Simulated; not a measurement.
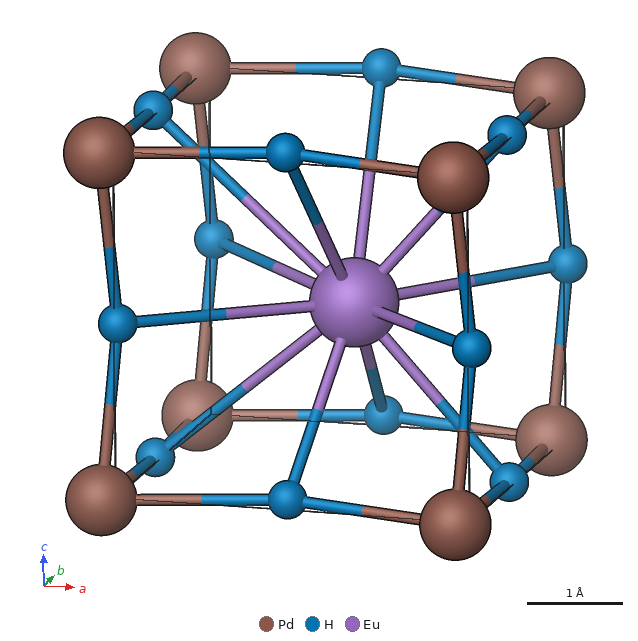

Structure drawing (ball-and-stick), viewed slightly off an axis. One simulation cell is framed, with atoms on its boundary repeated.

```yaml
crystal:
  lattice:
    - [3.86740, 0.00149, -0.00529]
    - [0.00149, 3.79981, -0.04311]
    - [-0.00529, -0.04311, 3.79088]
  atoms:
    - { symbol: Pd, position: [0.97261, 0.95089, 0.00409] }
    - { symbol: H, position: [0.48063, 0.01726, 0.02508] }
    - { symbol: H, position: [0.97685, 0.49639, 0.99429] }
    - { symbol: H, position: [0.00337, 0.01891, 0.49806] }
    - { symbol: Eu, position: [0.55159, 0.45958, 0.49090] }
```

Method: DFT, PAW plane waves, PBE+U, spin-orbit; a kinetic-energy cutoff of 420 eV, 5×5×5 k-mesh, Fermi-Dirac smearing of 0.059 eV, U_eff = 3.78 eV on Eu f, spinor wavefunctions. The state is ferromagnetic.

What charge does Bader's analysis assign to each element?

Answer. Eu +1.33 e; H -0.34 e; Pd -0.32 e.

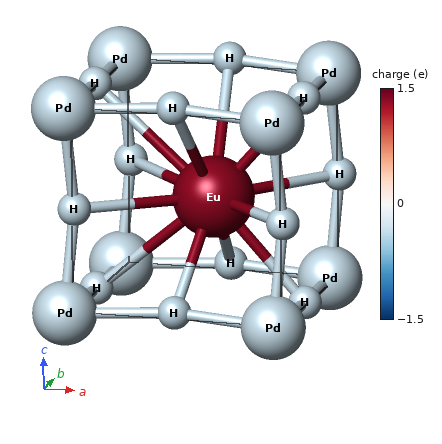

The atoms coloured by those charges.

Provenance: a known structure type with the cell strained and the atoms shaken on purpose; not relaxed. It went into a calculation with the program.

At this level of theory the cell isn't at rest (force components up to 1.1 eV/Å), so its distances can differ from those at equilibrium, the more so the softer the solid, and its magnetic state may change on relaxation.

Timing: the run behind this (5 atoms in its input) needed 3.1 min of wall time on 2 threads (processor not recorded). The program was a development build.
